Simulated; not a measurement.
# Geometry relaxation of Ni (part 2 of 2)

The same run, continued: Ni (P6₃/mmc, 2 atoms in the cell); DFT HSE06, scalar-relativistic, plane waves, PAW, spin-polarised; cutoff 600 eV, 10×10×6 k-mesh, Gaussian smearing of 0.05 eV, collinear spins. The structure was made by a generator; it need not be a known phase. It belongs to a series of runs on one base structure; here: volume 12.006 Å³/atom.

## Output, continued
```
  Residual-converged pass: ⟨swp⟩=3.8  Hψ=6237  notcnv=0  max |occ|·‖R‖ = 7.5e-7 eV (tolerance 7.5e-7 eV)  dr2=4.15e-10  dr2_m=3.75e-11  dr2_onsite=5.91e-10  max |Δocc| = 5.9e-12
hybrid outer 5: dexx = +1.309e-2 eV, tail = 7.66e-2 eV, magnetization grown 1.0169 times (not accepted), Δε = 5.21e-1 eV (about 1.38e0 eV left of the loop's levels), ΔF = 2.78e-17 eV/Å (tail 2.24e-16)
Exchange kernel: α = 0.2500, screened, ω = 0.2079 Å⁻¹, Wigner–Seitz truncation, v(0) = 1046.8532 eV·Å³, q-mesh 10×10×6, nearest image of the exchange supercell L = 24.56 Å, pair-density grid 15×15×24, without the augmentation charges, whose exchange is taken in its separable form by FFT convolution over the k-point mesh (sized by the pseudopotential files, 20×20×36 at the most), smooth part of the exact exchange by density-matrix convolution
Frozen-core exchange: fock
preconditioner: auto → none  [metal: Δε(μ)=0.013 eV  Ē_g=12.995 eV  σ=0.050 eV  W_gap=0.15  n_scr=8 (ndim 8)  ℏωp=33.9 eV  f_vac=0.000  D(μ)=1.12/eV (n_scr^D=8)]
SCF 7 converged in 9 iterations: F = -11675.452999 eV  dr2 = 7.06e-12
  Residual-converged pass: ⟨swp⟩=3.9  Hψ=6970  notcnv=0  max |occ|·‖R‖ = 7.5e-7 eV (tolerance 7.5e-7 eV)  dr2=1.18e-11  dr2_m=2.33e-12  dr2_onsite=2.44e-11  max |Δocc| = 3.2e-12
hybrid outer 6: dexx = +3.707e-3 eV, tail = 1.43e-2 eV, Δε = 2.82e-1 eV (about 6.24e-1 eV left of the loop's levels), ΔF = 3.24e-17 eV/Å (tail 3.18e-16)
Exchange kernel: α = 0.2500, screened, ω = 0.2079 Å⁻¹, Wigner–Seitz truncation, v(0) = 1046.8532 eV·Å³, q-mesh 10×10×6, nearest image of the exchange supercell L = 24.56 Å, pair-density grid 15×15×24, without the augmentation charges, whose exchange is taken in its separable form by FFT convolution over the k-point mesh (sized by the pseudopotential files, 20×20×36 at the most), smooth part of the exact exchange by density-matrix convolution
Frozen-core exchange: fock
preconditioner: auto → none  [metal: Δε(μ)=0.033 eV  Ē_g=13.000 eV  σ=0.050 eV  W_gap=0.36  n_scr=8 (ndim 8)  ℏωp=33.9 eV  f_vac=0.000  D(μ)=0.94/eV (n_scr^D=2)]
SCF 8 converged in 7 iterations: F = -11675.459350 eV  dr2 = 3.51e-10
  Residual-converged pass: ⟨swp⟩=4.4  Hψ=8807  notcnv=0  max |occ|·‖R‖ = 7.4e-7 eV (tolerance 7.5e-7 eV)  dr2=5.68e-11  dr2_m=5.59e-11  dr2_onsite=3.29e-10  max |Δocc| = 4.9e-10
hybrid outer 7: dexx = +1.960e-3 eV, tail = 7.84e-3 eV, Δε = 1.01e-1 eV (about 2.42e-1 eV left of the loop's levels), ΔF = 6.94e-18 eV/Å (tail 2.36e-16)
Exchange kernel: α = 0.2500, screened, ω = 0.2079 Å⁻¹, Wigner–Seitz truncation, v(0) = 1046.8532 eV·Å³, q-mesh 10×10×6, nearest image of the exchange supercell L = 24.56 Å, pair-density grid 15×15×24, without the augmentation charges, whose exchange is taken in its separable form by FFT convolution over the k-point mesh (sized by the pseudopotential files, 20×20×36 at the most), smooth part of the exact exchange by density-matrix convolution
Frozen-core exchange: fock
preconditioner: auto → none  [metal: Δε(μ)=0.024 eV  Ē_g=13.004 eV  σ=0.050 eV  W_gap=0.26  n_scr=8 (ndim 8)  ℏωp=33.9 eV  f_vac=0.000  D(μ)=0.71/eV (n_scr^D=2)]
SCF 9 converged in 7 iterations: F = -11675.462329 eV  dr2 = 9.81e-12
  Residual-converged pass: ⟨swp⟩=3.2  Hψ=6964  notcnv=0  max |occ|·‖R‖ = 7.5e-7 eV (tolerance 7.5e-7 eV)  dr2=4.78e-12  dr2_m=8.70e-12  dr2_onsite=1.80e-11  max |Δocc| = 5.6e-11
hybrid outer 8: dexx = +4.676e-4 eV, tail = 1.97e-3 eV, Δε = 7.63e-2 eV (about 1.57e-1 eV left of the loop's levels), ΔF = 9.25e-18 eV/Å (tail 1.15e-16)
Exchange kernel: α = 0.2500, screened, ω = 0.2079 Å⁻¹, Wigner–Seitz truncation, v(0) = 1046.8532 eV·Å³, q-mesh 10×10×6, nearest image of the exchange supercell L = 24.56 Å, pair-density grid 15×15×24, without the augmentation charges, whose exchange is taken in its separable form by FFT convolution over the k-point mesh (sized by the pseudopotential files, 20×20×36 at the most), smooth part of the exact exchange by density-matrix convolution
Frozen-core exchange: fock
preconditioner: auto → none  [metal: Δε(μ)=0.011 eV  Ē_g=13.004 eV  σ=0.050 eV  W_gap=0.13  n_scr=8 (ndim 8)  ℏωp=33.9 eV  f_vac=0.000  D(μ)=0.71/eV (n_scr^D=2)]
SCF 10 stopped early in 5 iterations: F = -11675.463206 eV  dr2 = 1.15e-5
hybrid outer 9: dexx = +3.315e-4 eV, tail = 1.84e-3 eV, Δε = 4.67e-2 eV (about 7.64e-2 eV left of the loop's levels)
Exchange kernel: α = 0.2500, screened, ω = 0.2079 Å⁻¹, Wigner–Seitz truncation, v(0) = 1046.8532 eV·Å³, q-mesh 10×10×6, nearest image of the exchange supercell L = 24.56 Å, pair-density grid 15×15×24, without the augmentation charges, whose exchange is taken in its separable form by FFT convolution over the k-point mesh (sized by the pseudopotential files, 20×20×36 at the most), smooth part of the exact exchange by density-matrix convolution
Frozen-core exchange: fock
preconditioner: auto → none  [metal: Δε(μ)=0.006 eV  Ē_g=13.017 eV  σ=0.050 eV  W_gap=0.06  n_scr=8 (ndim 8)  ℏωp=33.9 eV  f_vac=0.000  D(μ)=0.69/eV (n_scr^D=2)]
SCF 11 converged in 11 iterations: F = -11675.463224 eV  dr2 = 1.28e-11
  Residual-converged pass: ⟨swp⟩=3.2  Hψ=5673  notcnv=0  max |occ|·‖R‖ = 7.5e-7 eV (tolerance 7.5e-7 eV)  dr2=7.86e-12  dr2_m=3.65e-12  dr2_onsite=3.64e-12  max |Δocc| = 2.2e-12
hybrid outer 10: dexx = +9.620e-6 eV, tail = 3.65e-7 eV, Δε = 9.41e-3 eV (about 1.95e-3 eV left of the loop's levels)
Exchange kernel: α = 0.2500, screened, ω = 0.2079 Å⁻¹, Wigner–Seitz truncation, v(0) = 1046.8532 eV·Å³, q-mesh 10×10×6, nearest image of the exchange supercell L = 24.56 Å, pair-density grid 15×15×24, without the augmentation charges, whose exchange is taken in its separable form by FFT convolution over the k-point mesh (sized by the pseudopotential files, 20×20×36 at the most), smooth part of the exact exchange by density-matrix convolution
Frozen-core exchange: fock
preconditioner: auto → none  [metal: Δε(μ)=0.009 eV  Ē_g=13.016 eV  σ=0.050 eV  W_gap=0.10  n_scr=8 (ndim 8)  ℏωp=33.9 eV  f_vac=0.000  D(μ)=0.68/eV (n_scr^D=2)]
SCF 12 converged in 2 iterations: F = -11675.463224 eV  dr2 = 7.43e-11
  Residual-converged pass: ⟨swp⟩=2.3  Hψ=4280  notcnv=0  max |occ|·‖R‖ = 7.3e-7 eV (tolerance 7.5e-7 eV)  dr2=7.45e-11  dr2_m=3.31e-11  dr2_onsite=9.92e-11  max |Δocc| = 6.4e-13
hybrid outer 11: dexx = +3.757e-10 eV, tail = 7.55e-10 eV, Δε = 1.04e-4 eV (about 5.74e-5 eV left of the loop's levels), ΔF = 1.39e-17 eV/Å (tail 8.56e-18)
at 4 of the mixer's solves, all of them in the SCFs whose states led to this one, it left a direction of its history that read negative out of its fit and stepped the other way along it
this state was not tested for a lower state beside it, because the functional holds exact exchange (a hybrid, or Hartree-Fock), whose exchange loop this test does not read (fock_operator); the stability check (scf.self_checks: high) cannot read this state: a pseudopotential is PAW: the check reads norm-conserving sets alone
relax step   1: F+E_penalty+E_count = -11675.46322396 eV  Δ(F+E_penalty+E_count) = +0.000e0 eV  max|allowed force component| = 6.939e-18 eV/Å  Δτ_max = 0.0000 Å  P = -1.645 GPa  Ω = 24.012 Å³  fix = [volume]  reactions: volume -1.645 GPa  (108 SCF iters, accepted)
Exchange kernel: α = 0.2500, screened, ω = 0.2079 Å⁻¹, Wigner–Seitz truncation, v(0) = 1046.8532 eV·Å³, q-mesh 10×10×6, nearest image of the exchange supercell L = 24.56 Å, pair-density grid 15×15×24, without the augmentation charges, whose exchange is taken in its separable form by FFT convolution over the k-point mesh (sized by the pseudopotential files, 20×20×36 at the most), smooth part of the exact exchange by density-matrix convolution
Frozen-core exchange: fock
preconditioner: auto → none  [metal: Δε(μ)=0.009 eV  Ē_g=13.360 eV  σ=0.050 eV  W_gap=0.10  n_scr=8 (ndim 8)  ℏωp=33.9 eV  f_vac=0.000  D(μ)=0.68/eV (n_scr^D=2)]
SCF 13 converged in 2 iterations: F = -11675.463224 eV  dr2 = 3.27e-11
hybrid outer 1: dexx = +2.984e-11 eV, tail = 2.17e-10 eV
Exchange kernel: α = 0.2500, screened, ω = 0.2079 Å⁻¹, Wigner–Seitz truncation, v(0) = 1046.8532 eV·Å³, q-mesh 10×10×6, nearest image of the exchange supercell L = 24.56 Å, pair-density grid 15×15×24, without the augmentation charges, whose exchange is taken in its separable form by FFT convolution over the k-point mesh (sized by the pseudopotential files, 20×20×36 at the most), smooth part of the exact exchange by density-matrix convolution
Frozen-core exchange: fock
SCF iter   1: F=—  HF=-11675.463224 eV  |F-HF|=—  |Δ(HF+E_count)|=         —  Δρ=6.00e-7 (↑3.14e-7 ↓6.00e-7)  dr2=6.23e-11  dr2_m=2.41e-11  M=1.950 μB ∫|m|=2.215 μB  β_m=0.30  ethr=3.56e-11  ⟨swp⟩=11.0  Hψ=8099  notcnv=0
SCF iter   2: F=-11675.463224 eV  HF=-11675.463224 eV  |F-HF|=1.82e-11  |Δ(HF+E_count)|=  9.09e-12  Δρ=4.07e-7 (↑1.46e-7 ↓4.07e-7)  dr2=1.24e-11  dr2_m=1.25e-11  M=1.950 μB ∫|m|=2.215 μB  ethr=1.13e-12 (applied; sched 1.00e-12)  ⟨swp⟩=3.4  Hψ=5029  notcnv=0
SCF 14 converged in 2 iterations: F = -11675.463224 eV  dr2 = 1.24e-11
  Residual-converged pass: ⟨swp⟩=2.9  Hψ=5102  notcnv=0  max |occ|·‖R‖ = 7.5e-7 eV (tolerance 7.5e-7 eV)  dr2=1.13e-11  dr2_m=1.29e-11  dr2_onsite=3.06e-11  max |Δocc| = 3.9e-13
hybrid outer 2: dexx = +9.095e-13 eV, tail = 1.13e-10 eV, Δε = 5.02e-6 eV (about 3.54e-5 eV left of the loop's levels)
this state was not tested for a lower state beside it, because the functional holds exact exchange (a hybrid, or Hartree-Fock), whose exchange loop this test does not read (fock_operator); the stability check (scf.self_checks: high) cannot read this state: a pseudopotential is PAW: the check reads norm-conserving sets alone
relax step   2: F+E_penalty+E_count = -11675.46322396 eV  Δ(F+E_penalty+E_count) = -1.164e-10 eV  max|allowed force component| = 8.095e-18 eV/Å  Δτ_max = 0.0000 Å  P = -1.645 GPa  Ω = 24.012 Å³  fix = [volume]  reactions: volume -1.645 GPa  stress off target by 2.89e-1 GPa on what of the cell is left free  SCF on the basis re-selected at this cell (its energy is not comparable with the rows above)  (4 SCF iters)
basis re-selected at this cell: Δ(F+E_penalty+E_count) = -1.164e-10 eV, ΔP = +0.000 GPa vs the last step (what re-selecting the basis moved, of the pressure what is left beyond the Pulay correction that the steps carried, after the strain that the cell walked since its last selection, with what the two solves' SCF thresholds leave and, on support functions, any second-order correction that the steps lacked; it is no measure of the basis error at this ecutwfc). This SCF's stress stands 2.89e-1 GPa from its target on what of the cell is left free (relax.cell.stress_tol is 4.00e-1 GPa) and its largest allowed force component is 8.10e-18 eV/Å (relax.f_tol is 4.00e-2 eV/Å): within both
hybrid SCF converged: 2 outer / 4 inner (+0 warm-up), last move |dexx| = 9.09e-13 eV, tail = 1.13e-10 eV
Magnetization: 1.9502 μB (18.9751 up, 17.0249 down)
Absolute magnetization: 2.2160 μB (∫|ρ↑−ρ↓|, with the PAW one-centre terms)
Spin contamination: 0.0719 ħ² per cell (⟨S²⟩ above its minimum at these occupations)
Per-site moments (μB) at R_I (Å): [(1.0189332504963151, 1.0472687213643306), (1.0189332504963147, 1.0472687213643306)]
Free energy (F): -11675.463224 eV
Frozen-core exchange: fock
Harris-Foulkes:  -11675.463224 eV  (|F-HF|=1.82e-11)
Internal energy: -11675.462372 eV  (E = F + TS)
E sigma→0 (E₀):  -11675.462798 eV
Entropy (-TS):   -0.000852 eV (-0.426 meV/atom)
Fermi energy:    16.226555 eV
--- Per-component energies (eV) ---
  E_band       = -745.977848
  E_kinetic    = 562.714357
  E_local      = -7234.453802  (includes V_loc(G=0)·N_el)
  E_nonlocal   = 1293.294713
  E_hartree    = 3027.773037
  E_xc         = -134.562923
  E_vxc        = -171.616754  (∫ρ·V_xc dr)
  E_exx        = -192.741411  (= α·E_x^exact, valence–valence)
  E_paw        = -3113.687544  (= ΣΔE_a)
  E_vpaw       = -865.979554  (= ΣTr[D̂ρ^β])
  E_aug_tail   = 0.000146  (compensation charges beyond the density's cutoff)
  E_ewald      = -5883.366407
  E_core_change = -0.432539  (= ΣΔE_core)
  E_smearing   = -0.000852  (= −TS)
  E_closure    = -0.000001  (closes the sum)
  Σ components = -11675.463224   (vs F -11675.463224, Δ=1.82e-12)
--- Forces (eV/Å), atoms counted from 1 ---
  atom   1  Ni     0.00000000     0.00000000     0.00000000
  atom   2  Ni    -0.00000000     0.00000000     0.00000000
  max |Σ_I F_I| component: 0.00e0 eV/Å
--- Stress (GPa, compression-positive) ---
       -1.789901       0.000000       0.000000
        0.000000      -1.789901      -0.000000
        0.000000      -0.000000      -1.356434
  P = ⅓ Tr σ = -1.6454 GPa (-16.454 kbar)
--- Band table (eV; the first three rows and the last of 112) ---
  k-point 0 ↑: bands = ["-93.9438", "-93.9149", "-53.7496", "-53.5641", "-52.2809", "-52.2809", "-52.2443", "-52.2443", "6.3134", "9.0549", "10.7588", "12.2802", "12.2802", "12.3041", "12.3041", "12.5523", "12.5523", "13.4059", "13.4059", "15.7730", "21.5664", "37.9624", "39.0946", "39.0946"]
  k-point 1 ↑: bands = ["-93.9418", "-93.9168", "-53.7370", "-53.5765", "-52.2784", "-52.2784", "-52.2467", "-52.2467", "6.6167", "9.0930", "10.7033", "12.0847", "12.0847", "12.4549", "12.4549", "12.5920", "12.5920", "13.4115", "13.4115", "14.3301", "23.4265", "37.9652", "39.3620", "39.3620"]
  k-point 2 ↑: bands = ["-93.9366", "-93.9221", "-53.7028", "-53.6102", "-52.2715", "-52.2715", "-52.2533", "-52.2533", "7.4801", "9.1094", "10.5973", "12.0107", "12.0107", "12.1086", "12.2522", "12.2522", "12.9181", "12.9181", "13.3633", "13.3633", "27.0078", "35.4894", "38.2144", "39.4487"]
  k-point 55 ↓: bands = ["-92.2394", "-92.2394", "-51.0859", "-51.0859", "-50.9497", "-50.9497", "-50.9147", "-50.9147", "11.6374", "11.6374", "12.2521", "12.2521", "13.1404", "13.1404", "14.0899", "14.0899", "18.6156", "18.6156", "20.6661", "20.6661", "24.0622", "24.0622", "25.5053", "25.5053"]
--- Relaxed structure (1 steps of the walk, 1 accepted, 1 SCFs on fresh bases) ---
  F+E_penalty+E_count = -11675.46322396 eV   max|allowed force component| = 8.095e-18 eV/Å   (the final SCF, on the basis selected at the relaxed cell)
  cell:  # Å, volume = 24.0125 Å³
    - [2.6028757453937894, 0.0, 0.0]
    - [-1.3014378726968947, 2.2541565184053782, 0.0]
    - [0.0, 0.0, 4.0926048559]
  atoms:
    - { symbol: Ni, position: [0.33333333333333337, 0.6666666666666667, 0.7500000000000001] }
    - { symbol: Ni, position: [0.6666666666666667, 0.33333333333333337, 0.25] }
--- Löwdin populations: 2 sites ---
  site symbol       q [e]    m [muB]
     0     Ni     17.7949     1.0158
     1     Ni     17.7949     1.0158
  spilling = 0.011397 (of n_electrons = 36.000000)
```

## File populations.tsv
```
# site	symbol	l	j	q_up	q_dn
# orbitals = lowdin
# n_electrons = 36.000000
# spilling = 0.011397
0	Ni	0_3S	-	0.998527	0.998566
0	Ni	0_4S	-	0.503433	0.505070
0	Ni	1_3P	-	2.999319	2.999075
0	Ni	2_3D	-	4.904044	3.886817
1	Ni	0_3S	-	0.998527	0.998566
1	Ni	0_4S	-	0.503433	0.505070
1	Ni	1_3P	-	2.999319	2.999075
1	Ni	2_3D	-	4.904044	3.886817
```

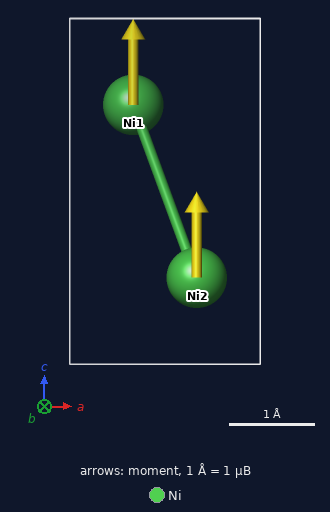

*Magnetic moments of the sites as yellow arrows (ball-and-stick view of the cell of the calculation, along the b axis; atoms are numbered from 1 in the order of the input); small moments hardly show. The run is collinear, so the axis drawn is arbitrary.*

Site moments: Ni1, Ni2 (1.02 μB). They are counted near the atoms and needn't add up to the moment of the cell.

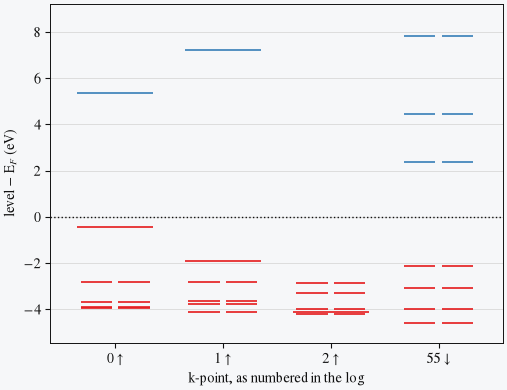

*Kohn–Sham levels near the Fermi level (dotted) at the few k-points that the log prints; levels within 0.02 eV of each other stand side by side.*

The system is metallic on the full mesh.

This output came from the following input.

## Input
```yaml
crystal:
  lattice:
    - [2.6028757454, 0.0, 0.0]
    - [-1.3014378727, 2.2541565184, 0.0]
    - [0.0, 0.0, 4.0926048559]
  atoms:
    - { symbol: Ni, position: [0.3333333333, 0.6666666667, 0.75], spin: 1.12 }
    - { symbol: Ni, position: [0.6666666667, 0.3333333333, 0.25], spin: 1.12 }
basis:
  ecutwfc: 600
  ecutrho_ratio: 5
kpoints:
  mp_grid: { grid: [10, 10, 6] }
hamiltonian:
  xc: hse06
scf:
  occupations: { method: gaussian, width: 0.05 }
output:
  forces: true
  stress: true
  eigenvalues: true
  populations: true
magnetization:
  spin_polarized: true
relax:
  f_tol: 0.04
  max_steps: 40
  cell: { stress_tol: 0.4, fix: [volume] }
```

## Summary

| quantity | value |
| --- | --- |
| outcome | converged |
| space group (tolerance 0.01 Å) | P6₃/mmc (194) |
| electrons treated | 36 |
| free energy | −11675.4632 eV |
| Fermi energy | 16.227 eV |
| gap on the k-point mesh | none (metallic) |
| net moment of the cell | 1.95 μB |
| integrated absolute moment | 2.22 μB |
| pressure | −1.65 GPa |
| final volume | 24.01 Å³ |
| largest force (length of the vector) at the end | under 0.001 eV/Å |
| final cell | a = 2.603 Å, b = 2.603 Å, c = 4.093 Å, α = 90.00°, β = 90.00°, γ = 120.00° |
| hardware | 4 threads of an x86-64 CPU, shared host |
| wall time | 2.3 min (CPU time 8.3 min) |
| peak memory | 3.2 GiB |

## Remarks

The program warns: no lower state was ruled out.
